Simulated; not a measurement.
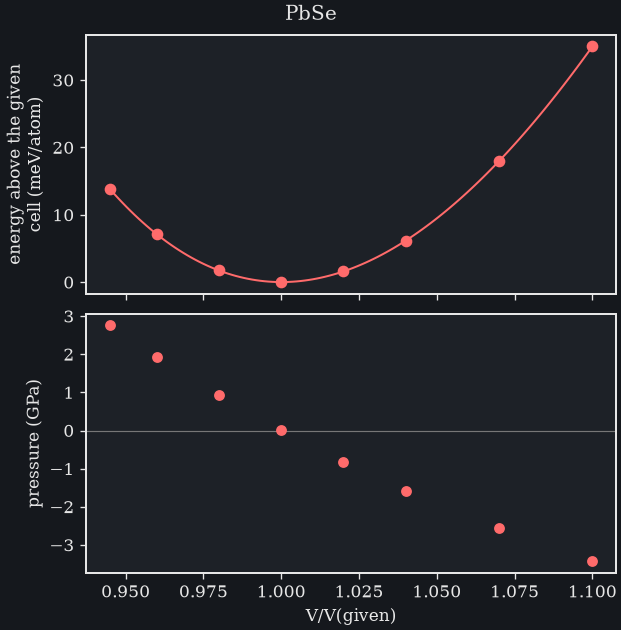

The plot gives the computed energy above the given cell and pressure against V/V(given) for PbSe, space group P6_3/mmc (No. 194) (cell built by us, not taken from a database).

Cell as given: a = 4.271 Å, b = 4.271 Å, c = 7.644 Å, α = 90.00°, β = 90.00°, γ = 120.00°; 4 atoms.

Calculation: plane-wave density functional theory, PAW datasets, Gaussian smearing 0.05 eV: equation of state, the given cell scaled in volume with shape and atoms relaxed at each volume (as far as symmetry leaves them free); third-order Birch-Murnaghan fit. Level: PBE, no spin polarisation.

- PAW set: soft_2
- wave cutoff: 420 eV
- k mesh: 8×8×6
- symmetry use: detected

V(given) is 30.19 Å³/atom.

> How stiff is the solid, and where is its volume at rest?

A third-order Birch–Murnaghan fit gives V0 = 30.19 Å³/atom, B0 = 43.8 GPa and B′ = 4.1.

> Read off the course of the pressure.

It falls from 2.756 GPa at V/V(given) 0.945 to −3.428 GPa at 1.100, and changes sign near 1.000.

The computed values:

| V/V(given) | energy above the given cell (meV/atom) | pressure (GPa) |
| --- | --- | --- |
| 0.945 | 13.77 | 2.756 |
| 0.960 | 7.14 | 1.929 |
| 0.980 | 1.75 | 0.921 |
| 1.000 | 0.00 | 0.006 |
| 1.020 | 1.59 | −0.826 |
| 1.040 | 6.18 | −1.598 |
| 1.070 | 17.99 | −2.564 |
| 1.100 | 34.99 | −3.428 |

Wall time of the runs with 4 atoms in the input, where recorded: PBE fixed-volume relaxation (7 runs), 11 to 17 s each; PBE single point, 40 s. They ran on 2 threads of Intel Xeon Platinum 8259CL (Skylake/Cascade Lake). Each time covers all that its run computed. The hosts were shared with other jobs. The program was a development build.
